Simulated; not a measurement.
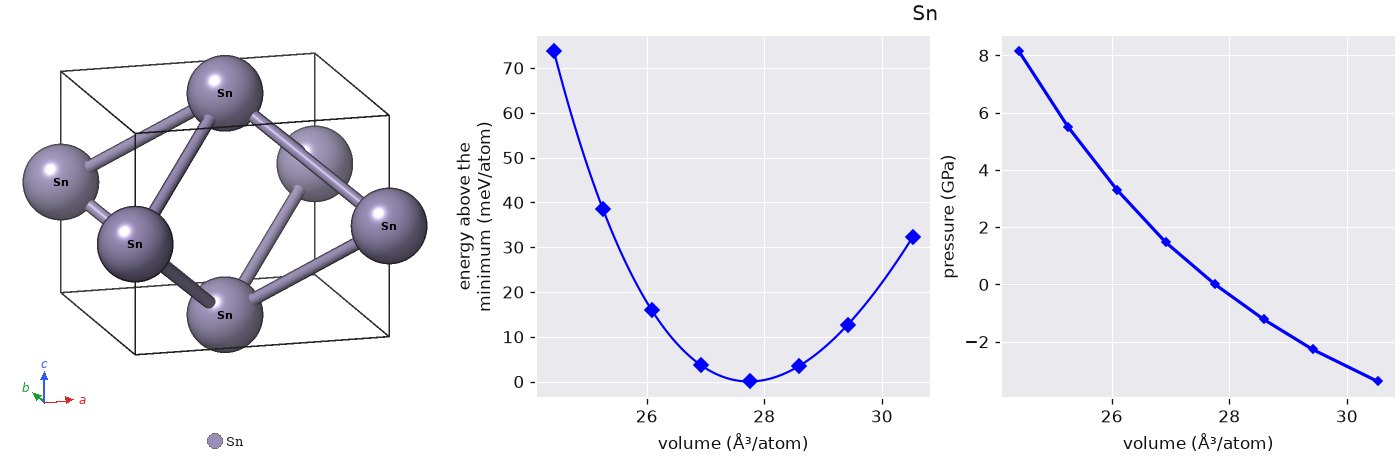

Calculation: third-order Birch-Murnaghan fit to density functional energies at scaled volumes of the given relaxed cell, shape and atoms relaxed at each volume (as far as symmetry leaves them free); energies count from the fitted minimum; plane waves with PAW datasets, Γ-centred k mesh. Level: PBE, no spin polarisation.

| setting | value |
| --- | --- |
| wave cutoff | 420 eV |
| k mesh | 20×20×20 |
| occupations | Gaussian |
| smearing width | 0.1 eV |

Structure:
```
CELL_PARAMETERS angstrom
-2.00352 2.00352 1.72847
2.00352 -2.00352 1.72847
2.00352 2.00352 -1.72847
ATOMIC_POSITIONS crystal
Sn 0.50000 0.50000 0.00000
```

Figure. Energy above the minimum and pressure against volume for Sn, space group I4/mmm (No. 139). The conventional cell is drawn beside the plot.

A third-order Birch–Murnaghan fit gives V0 = 27.74 Å³/atom, B0 = 45.3 GPa and B′ = 5.4. The energy above the minimum is 73.7 meV/atom at volume 24.423 Å³/atom and 32.3 meV/atom at 30.528 Å³/atom; the lowest computed point is at volume 27.753 Å³/atom (0.1 meV/atom). The pressure falls from 8.14 GPa at volume 24.423 Å³/atom to −3.39 GPa at 30.528 Å³/atom, and changes sign near 27.8 Å³/atom. The solid is metallic at every point.

Input of one of the runs behind the figure:
```
crystal:
  lattice:
    - [-1.9476799501, 1.9476799501, 1.8147024898]
    - [1.9476799501, -1.9476799501, 1.8147024898]
    - [1.9476799501, 1.9476799501, -1.8147024898]
  atoms:
    - { symbol: Sn, position: [0.5, 0.5, 0.0] }
basis:
  ecutwfc: 420
kpoints:
  mp_grid: { grid: [20, 20, 20] }
hamiltonian:
  xc: pbe
scf:
  occupations: { method: gaussian, width: 0.1 }
output:
  forces: true
  stress: true
  eigenvalues: true
relax:
  adjacent_minimum: "off"
  f_tol: 0.01
  max_steps: 80
  cell: { stress_tol: 0.05 }
```

Run as:
```bash
dft run input.yaml --threads 1 --pin off --max-ram 2560MiB --backend cpu --events-out ev --progress --plain --runs-dir out
```

Wall times, where recorded: PBE fixed-volume relaxation (7 runs), 49 s to 2.1 min each; PBE cell relaxation, 2.8 min. They ran on one thread of Intel Xeon at 2.5 GHz (Skylake/Cascade Lake). Each time covers all that its run computed. The hosts were shared, and the program was a development build.
